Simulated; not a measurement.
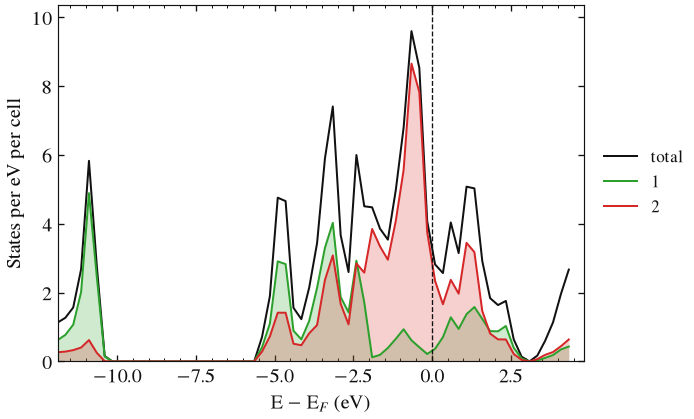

Density of states. Energies are counted from the Fermi level. The partial curves are projected on Löwdin-orthogonalised atomic shells.

Structure: LiFeAs, space group P4/nmm (No. 129), 6 atoms in the cell.

Method: DFT with PBEsol, PAW plane waves, no spin polarisation, 9×9×6 k mesh, 420 eV cutoff, Fermi-Dirac smearing of 0.14 eV.

The numbered curves are projections. Which is which? The candidates: As, Fe.

Answer. 1 is As; 2 is Fe.

Metal or insulator, and how many states lie at the Fermi level?

Answer. It is a metal. The density of states at the Fermi level isn't well fixed here: it changes fast, and within 0.3 eV it runs from 2.6 to 6.7 per eV and cell.

The run has no spin polarisation, so a magnetic state may lie lower. The structure was built from a prototype or by substitution, so it need not be a known phase. The atoms aren't at rest in this cell (largest force 1.5 eV/Å), so the relaxed material can differ.

The run behind this (6 atoms in its input) took 66 s of wall time on one thread (processor not recorded). The program was a development build.
